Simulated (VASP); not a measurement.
## Energy of BeTe along an even scaling of the cell

System: BeTe (Cmmm, 2 atoms in the cell).
Method: Kohn-Sham DFT of a periodic cell, PBE, VASP PAW PBE potentials, recommended, no spin polarisation (VASP 6.6.1).

The 7 runs differ only in the geometry, by an even scaling of the cell at fixed fractional positions. The structure was built on a prototype by a generator; it need not be a known phase.

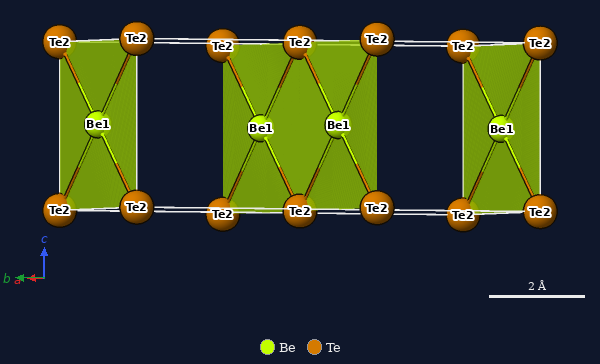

Figure 1. The structure of run 4 (polyhedral view of the cell 2 times as large as that of the calculation, set on its symmetry axes, seen at an oblique angle; polyhedra are completed across the faces of the cell; atoms are numbered from 1 in the order of the input).

## INCAR of run 4
```
SYSTEM = BeTe
ALGO = Normal ; EDIFF = 1E-7
ENCUT = 520 ; GGA = PE
ISIF = 2 ; ISMEAR = -1
LASPH = .True. ; LCHARG = .True.
LELF = .True. ; LREAL = .False.
LVHAR = .True. ; LWAVE = .False.
NBANDS = 11 ; NELM = 60
PREC = Accurate ; SIGMA = 0.05
```

## KPOINTS of run 4
```
k-points
0
Gamma
  8 8 8
  0 0 0
```

## POSCAR of run 4
```
BeTe
1.0
    1.7870000000     -4.7974500000      0.0000000000
    1.7870000000      4.7974500000      0.0000000000
    0.0000000000      0.0000000000      3.5691500000
Be Te
1 1
Direct
    0.5000000000      0.5000000000      0.5000000000
    0.0000000000      0.0000000000      0.0000000000
```

Command:
```bash
cat potpaw_PBE.64/Be/POTCAR potpaw_PBE.64/Te/POTCAR > POTCAR
mpirun -np 1 vasp_std > vasp.out
```

Run 6 has the same physical settings and fractional positions; its lattice vectors (Å) are:
```
   1.810516   -4.860582    0.000000
   1.810516    4.860582    0.000000
   0.000000    0.000000    3.616118
```

## Results, with one run withheld

```csv
run,volume per atom (Å³),"free energy per atom, from the lowest run given (meV)",pressure (GPa)
1,28.763,15.93,2.84
2,29.375,7.05,1.82
3,29.987,1.86,0.91
4,30.598,0.00,0.08
5,31.210,1.13,−0.66
6,31.822,?,?
7,32.434,11.25,−1.94
```

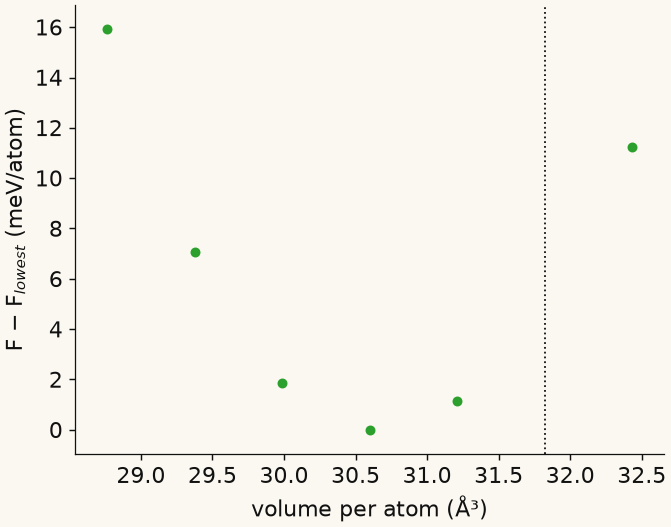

Figure 2. Free energy per atom of the runs given; the dotted line marks run 6.

What should run 6 give?

A cubic polynomial in V^(−2/3) (the Birch–Murnaghan form), fitted to the 6 runs given, misses them by under 0.01 meV per atom. With x = V^(−2/3) − 0.10277 Å⁻², it reads F = 0.36898 + 1116 x + 8.0488e+05 x² + 6.6025e+05 x³ (meV per atom). At run 6 it gives 4.97 meV per atom, and the run itself gives 4.97. The slope of the fit gives a pressure −dF/dV of −1.34 GPa there, and the run prints −1.34 GPa. The fit has its minimum at 30.663 Å³ per atom, where V d²F/dV² gives 38.9 GPa. Cell shape and fractional positions are held, so this is the stiffness under even scaling; the relaxed bulk modulus wasn't computed and can be far lower in a crystal of layers, chains or molecules like this one.

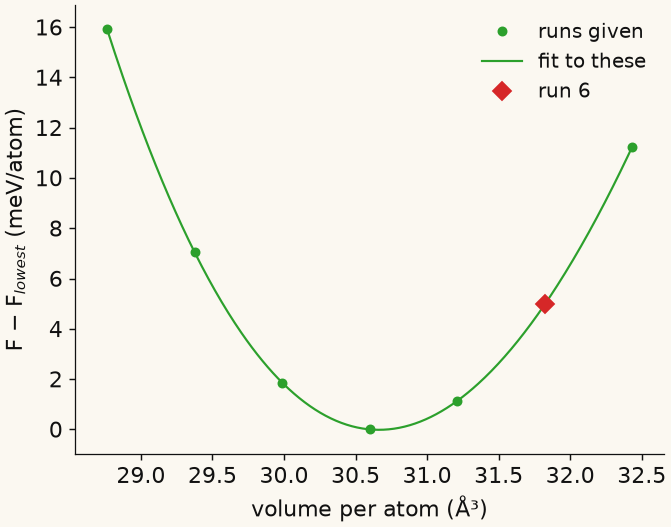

Figure 3. The fit and the withheld run.

## OSZICAR and lines of OUTCAR (run 6)
```
N       E                     dE             d eps       ncg     rms          rms(c)
DAV:   1     0.154209503970E+02    0.15421E+02   -0.27646E+03  2310   0.533E+02
DAV:   2    -0.505491707324E+01   -0.20476E+02   -0.19369E+02  3037   0.830E+01
DAV:   3    -0.613407312851E+01   -0.10792E+01   -0.10475E+01  2984   0.173E+01
DAV:   4    -0.614782349074E+01   -0.13750E-01   -0.13747E-01  2894   0.230E+00
DAV:   5    -0.614807780537E+01   -0.25431E-03   -0.25431E-03  3058   0.316E-01    0.451E+00
DAV:   6    -0.611678255801E+01    0.31295E-01   -0.40617E-02  2633   0.727E-01    0.280E+00
DAV:   7    -0.611198232388E+01    0.48002E-02   -0.37031E-02  2688   0.802E-01    0.262E-01
DAV:   8    -0.611287019070E+01   -0.88787E-03   -0.14714E-03  2675   0.186E-01    0.134E-01
DAV:   9    -0.611349459606E+01   -0.62441E-03   -0.74607E-04  2531   0.133E-01    0.775E-02
DAV:  10    -0.611349979198E+01   -0.51959E-05   -0.16243E-05  2901   0.227E-02    0.462E-02
DAV:  11    -0.611353320412E+01   -0.33412E-04   -0.62567E-05  2495   0.361E-02    0.101E-02
DAV:  12    -0.611353350889E+01   -0.30476E-06   -0.60109E-07  2850   0.462E-03    0.758E-03
DAV:  13    -0.611353368088E+01   -0.17199E-06   -0.40626E-08  2672   0.101E-03    0.488E-03
DAV:  14    -0.611353440036E+01   -0.71948E-06   -0.42406E-07  2539   0.331E-03    0.130E-03
DAV:  15    -0.611353436706E+01    0.33298E-07   -0.44173E-09  1849   0.401E-04
   1 F= -.61135344E+01 E0= -.61107075E+01  d E =-.565364E-02
[... from OUTCAR:]
  free energy    TOTEN  =        -6.11353437 eV
  energy without entropy =       -6.10788072  energy(sigma->0) =       -6.11070755
 E-fermi :   2.2421     XC(G=0):  -7.4242     alpha+bet : -7.6319
  free  energy   TOTEN  =        -6.1135343671 eV
  energy  without entropy=       -6.1078807239  energy(sigma->0) =       -6.11070755
```

Wall times with 2 atoms in the input: PBE equation of state (6 runs), 48 to 53 s each; PBE single point, 54 s. They ran on one MPI rank of AMD EPYC 9R45 (Zen 5). Each time covers all that its run computed. The hosts were shared with other jobs, which can slow a run.
